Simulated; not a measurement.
Run report: CsI, single-point calculation

System: CsI (Pm-3m, 2 atoms in the cell).
Method: DFT, PBEsol, plane waves, PAW, no spin polarisation.

The structure was built on a prototype by a generator; it need not be a known phase. Figures and captions count atoms from 1; the log counts them from 0 in places.

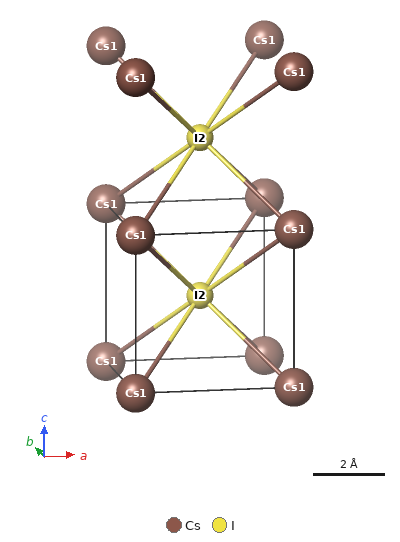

**Figure 1.** The structure as given in the input (ball-and-stick view of the cell of the calculation, repeated 1 × 1 × 2, seen slightly off an axis; atoms are numbered from 1 in the order of the input). An atom can appear more than once, as a periodic image.

### Input
```yaml
crystal:
  lattice:
    - [4.5667002916, 0.0, 0.0]
    - [0.0, 4.5667002916, 0.0]
    - [0.0, 0.0, 4.5667002916]
  atoms:
    - { symbol: Cs, position: [0.0, 0.0, 0.0] }
    - { symbol: I, position: [0.5, 0.5, 0.5] }
basis:
  ecutwfc: 420
  ecutrho_ratio: 4
kpoints:
  mp_grid: { grid: [8, 8, 8] }
hamiltonian:
  xc: pbesol
scf:
  occupations: { method: gaussian, width: 0.05 }
  n_extra_bands: 8
output:
  forces: true
  stress: true
  write_density: true
  write_potential: true
  elf: true
  volumetric_format: npy
```

Launch command:
```bash
dft run input.yaml --threads 4 --pin off --max-ram 9216MiB --backend cpu --events-out ev --progress --plain --runs-dir out
```

### What the program printed
```
scf.n_extra_bands = 8 over 13 filled bands (N_el = 26.0): the run solves 21 bands
Engine: dft, aarch64-unknown-linux-gnu
Pseudopotentials: kind: paw
Pseudopotential: Cs, paw, valence charge 9, recommended cutoff 420 eV (normal), Cs.paw
Pseudopotential: I, paw, valence charge 17, recommended cutoff 420 eV (normal), I.paw
Functional definition: PBEsol
  exchange = pbesol_x
  correlation = pbesol_c
Crystal: 2 atoms, lattice volume = 95.237 Å³
Basis set: ecut = 420 eV, 1863 PW (Γ), exchange–correlation on 64×64×64 points (8 copies of the dense FFT grid, shifted against one another)
Bands: 21, of which v1, the nominal top of the filled ones, is band 13 counted from 1 (12 counted from 0)
Symmetry: 48 space group operations
Space group: Pm-3m (ITA 221), of the structure as read, at distance tolerance 4.6e-5 Å
k-points: 35 of 512
Non-local potential: Cs, projectors of the file, l = 0: 3, l = 1: 2, l = 2: 2, l = 3: 2
Non-local potential: I, projectors of the file, l = 0: 2, l = 1: 2, l = 2: 2, l = 3: 2
PAW form: soft (Blöchl's): semilocal exchange-correlation on the pseudo side does not see the compensation charge
PAW frozen core: Cs, regenerated for the run's functional, and the local potential with it (the file was generated under x = pbe(κ = 0.804, μ = 0.2195149727645171), c = pbe(β = 0.06672455060314922))
PAW frozen core: I, regenerated for the run's functional, and the local potential with it (the file was generated under x = pbe(κ = 0.804, μ = 0.2195149727645171), c = pbe(β = 0.06672455060314922))
PAW one-centre angular grid: Cs, 194 points (default); XC on 64 Gauss nodes
PAW one-centre angular grid: I, 590 points (default); XC on 64 Gauss nodes
Initial density: superposition of atomic densities (neutral atoms: chi_scale 0, normalization atom), corrected by the library's trained network
Initial wavefunctions: pseudopotential atomic-orbital guess
Functional: x = pbesol(κ = 0.804, μ = 0.12345679012345678), c = pbesol(β = 0.046)
SCF iter   1: F=—  HF=-13021.166715 eV  |F-HF|=—  |Δ(HF+E_count)|=         —  Δρ=1.61e-3  dr2=3.08e-3  ethr=1.77e-3  ⟨swp⟩=9.5  Hψ=4491  notcnv=0  defer=3
preconditioner: auto → Resta (q_TF=auto, 2.197 Å⁻¹)  ε∞=2.4  [insulator: Δε(μ)=3.706 eV  Ē_g=12.120 eV  σ=0.050 eV  W_gap=1.00  n_scr=18 (ndim 8)  ℏωp=14.2 eV  f_vac=0.025  D(μ)=0.00/eV (n_scr^D=0)  ε∞_Penn≈2.4]
SCF iter   2: F=—  HF=-13021.166997 eV  |F-HF|=—  |Δ(HF+E_count)|=   2.82e-4  Δρ=8.38e-4  dr2=6.99e-4  ethr=1.18e-5  ⟨swp⟩=2.3  Hψ=1456  notcnv=0  defer=60
SCF iter   3: F=—  HF=-13021.167432 eV  |F-HF|=—  |Δ(HF+E_count)|=   4.35e-4  Δρ=2.21e-4  dr2=4.83e-5  ethr=2.69e-6  ⟨swp⟩=2.0  Hψ=788  notcnv=0  defer=60
SCF iter   4: F=—  HF=-13021.167495 eV  |F-HF|=—  |Δ(HF+E_count)|=   6.35e-5  Δρ=2.86e-5  dr2=6.87e-7  ethr=1.86e-7  ⟨swp⟩=2.0  Hψ=913  notcnv=0  defer=60
iter 5 did not close the SCF: its close was put off for the readings that it lacked (scf_convergence_deferred on its scf_iter line)
SCF iter   5: F=-13021.167497 eV  HF=-13021.167497 eV  |F-HF|=7.43e-8  |Δ(HF+E_count)|=   1.53e-6  Δρ=5.58e-6  dr2=2.79e-8  ethr=2.64e-9  ⟨swp⟩=2.4  Hψ=1091  notcnv=0  defer=60
SCF iter   6: F=-13021.167497 eV  HF=-13021.167497 eV  |F-HF|=1.19e-9  |Δ(HF+E_count)|=   8.39e-8  Δρ=6.96e-7  dr2=5.63e-10  ethr=1.07e-10  ⟨swp⟩=11.9  Hψ=5157  notcnv=0
SCF 1 converged in 6 iterations: F = -13021.167497 eV  dr2 = 5.63e-10
  greatest PAW one-centre occupation: 0.999 electrons in one spin orbital (limit 2), on the I atom at site 1 (counted from 0), in its partial waves of l = 2
```

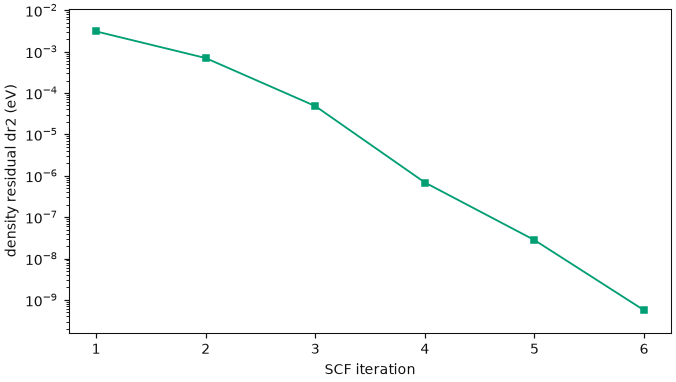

**Figure 2.** Convergence of the self-consistent field: density residual dr2 against the SCF iteration. The residual falls at every step.

```
SCF converged after 6 iterations
Free energy (F): -13021.167497 eV
Harris-Foulkes:  -13021.167497 eV  (|F-HF|=1.19e-9)
Internal energy: -13021.167497 eV  (E = F + TS)
E sigma→0 (E₀):  -13021.167497 eV
Fermi energy:    5.721523 eV
--- Per-component energies (eV) ---
  E_band       = -437.039886
  E_kinetic    = 331.835272
  E_local      = -2450.206765  (includes V_loc(G=0)·N_el)
  E_nonlocal   = -57.118045
  E_hartree    = 1216.791236
  E_xc         = -300.245393
  E_vxc        = -255.103668  (∫ρ·V_xc dr)
  E_paw        = -9720.790153  (= ΣΔE_a)
  E_vpaw       = -440.028526  (= ΣTr[D̂ρ^β])
  E_aug_tail   = 0.000027  (compensation charges beyond the density's cutoff)
  E_ewald      = -2041.989978
  E_core_change = 0.556302  (= ΣΔE_core)
  E_smearing   = -0.000000  (= −TS)
  E_closure    = 0.000000  (closes the sum)
  Σ components = -13021.167497   (vs F -13021.167497, Δ=0.00e0)
--- Forces (eV/Å), atoms counted from 1 ---
  atom   1  Cs    -0.00000000     0.00000000     0.00000000
  atom   2  I      0.00000000     0.00000000    -0.00000000
  max |Σ_I F_I| component: 1.63e-29 eV/Å
--- Stress (GPa, compression-positive) ---
       -0.455332       0.000000       0.000000
        0.000000      -0.455332       0.000000
        0.000000       0.000000      -0.455332
  P = ⅓ Tr σ = -0.4553 GPa (-4.553 kbar)
--- Band table (eV; the first three rows and the last of 35) ---
  k-point 0: bands = ["-39.0063", "-39.0063", "-39.0063", "-39.0049", "-39.0049", "-16.4814", "-6.8310", "-3.1615", "-3.1615", "-3.1615", "3.7760", "3.7760", "3.7760", "7.5791", "7.9627", "7.9627", "11.6318", "11.6318", "11.6318", "14.0825", "14.0825"]
  k-point 1: bands = ["-39.0063", "-39.0063", "-39.0063", "-39.0049", "-39.0048", "-16.4777", "-6.8319", "-3.1868", "-3.1520", "-3.1520", "3.4761", "3.7542", "3.7542", "7.9366", "8.0566", "8.3146", "11.5606", "11.5606", "11.7020", "13.1202", "14.2949"]
  k-point 2: bands = ["-39.0063", "-39.0063", "-39.0063", "-39.0049", "-39.0048", "-16.4688", "-6.8353", "-3.2421", "-3.1288", "-3.1288", "2.9021", "3.7004", "3.7004", "8.3287", "8.7180", "9.2229", "11.4928", "11.4928", "11.8964", "11.9277", "14.0517"]
  k-point 34: bands = ["-39.0064", "-39.0064", "-39.0064", "-39.0046", "-39.0046", "-16.4123", "-6.5554", "-3.4196", "-3.4196", "-3.4196", "2.5374", "2.5374", "2.5374", "10.9334", "10.9334", "10.9334", "11.6885", "11.6885", "11.6885", "13.7377", "13.7377"]
```

### File v_z.tsv
```
# z_ang	v_es[eV]	v_tot[eV]
# format = dft-planar-average/11
# xc	pbesol
# density_cutoff_ev	1680
# datasets	Cs=:simpson_from_first_knot:soft:shift=-1117510	I=:simpson_from_first_knot:soft:shift=-1262790
# lattice	4.566700292	0.000000000	0.000000000
# lattice	0.000000000	4.566700292	0.000000000
# lattice	0.000000000	0.000000000	4.566700292
# sites	2
# site	55	0.000000000	0.000000000	0.000000000
# site	53	2.283350146	2.283350146	2.283350146
0.000000	2.087733e0	-6.475307e0
0.142709	2.165853e0	-6.272687e0
0.285419	2.402792e0	-5.851022e0
0.428128	2.809573e0	-5.288087e0
0.570838	3.405250e0	-4.504769e0
0.713547	4.194913e0	-3.537270e0
0.856256	5.111219e0	-2.474389e0
0.998966	5.960308e0	-1.536305e0
1.141675	6.449091e0	-1.011560e0
1.284384	6.384133e0	-1.121505e0
1.427094	5.927944e0	-1.694626e0
1.569803	5.419534e0	-2.395250e0
1.712513	5.116259e0	-2.931666e0
1.855222	5.102484e0	-3.184177e0
1.997931	5.304155e0	-3.158659e0
2.140641	5.550724e0	-3.063395e0
2.283350	5.659220e0	-3.063332e0
2.426060	5.550724e0	-3.063395e0
2.568769	5.304155e0	-3.158659e0
2.711478	5.102484e0	-3.184177e0
2.854188	5.116259e0	-2.931666e0
2.996897	5.419534e0	-2.395250e0
3.139606	5.927944e0	-1.694626e0
3.282316	6.384133e0	-1.121505e0
3.425025	6.449091e0	-1.011560e0
3.567735	5.960308e0	-1.536305e0
3.710444	5.111219e0	-2.474389e0
3.853153	4.194913e0	-3.537270e0
3.995863	3.405250e0	-4.504769e0
4.138572	2.809573e0	-5.288087e0
4.281282	2.402792e0	-5.851022e0
4.423991	2.165853e0	-6.272687e0
```

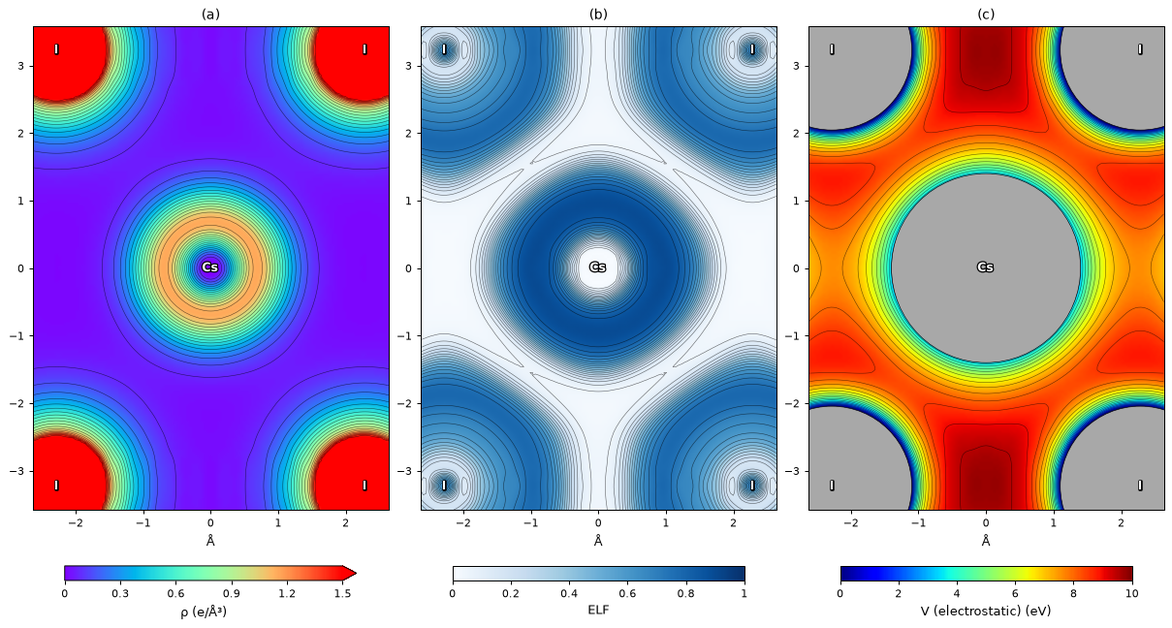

**Figure 3.** (a) valence electron density; (b) ELF; (c) electrostatic potential energy of an electron on the (101̄) plane of the conventional cell. Grey discs, where drawn, cover atomic cores. Away from the nuclei the density in this plane falls to 0.01 e/Å³ at its lowest. The strong features right at Cs lie inside the PAW spheres (semicore, d or f shells) and say nothing about bonding. Outside the cores the potential energy rises away from the atoms and is highest about 2.2 Å from the nearest atoms; outside the discs it spans about 9 eV, and its zero is arbitrary. In a PAW calculation such maps are meaningful between the atoms, not at the nuclei.

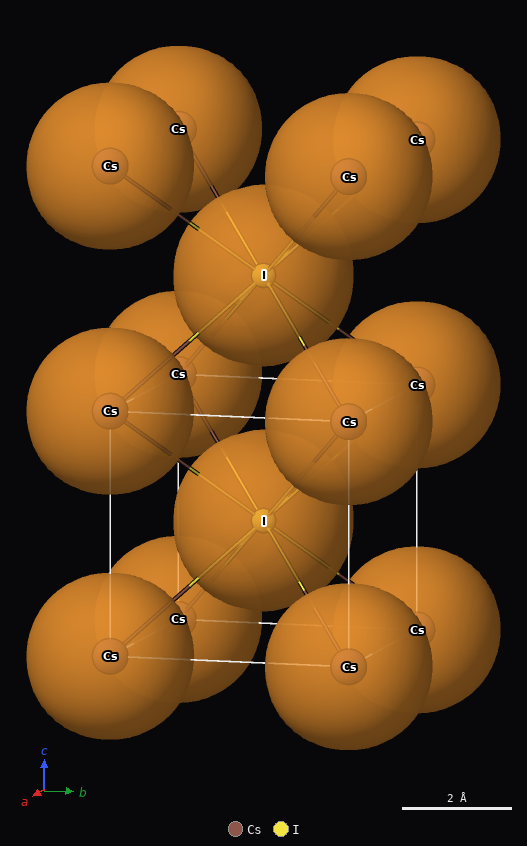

**Figure 4.** Isosurface of the valence pseudo-density at 0.1 e/Å³ (orange), seen slightly off an axis. Sticks mark near contacts. The outline is the cell set on symmetry axes. At this value the density breaks into separate islands; it holds about 90 % of the electrons treated as valence (semicore included). It is pinched off along the Cs–I (3.95 Å) contacts. On the grid the lowest density along these lines, outside the cores, is 0.05 e/Å³ (Cs–I, 3.95 Å).

### Key numbers

| quantity | value |
| --- | --- |
| outcome | converged |
| space group (tolerance 0.01 Å) | Pm-3m (221) |
| electrons treated | 26 |
| free energy | −13021.1675 eV |
| Fermi energy | 5.722 eV |
| gap on the k-point mesh | 3.72 eV |
| pressure | −0.46 GPa |
| largest force (length of the vector) | under 0.001 eV/Å |
| hardware | 4 threads of Arm Neoverse V1, 24 GiB of memory available, shared host |
| wall time | 1.7 s (CPU time 5.7 s) |
| peak memory | 0.37 GiB |

### Remarks

Settings chosen away from the usual ones: scf.n_extra_bands = 8.
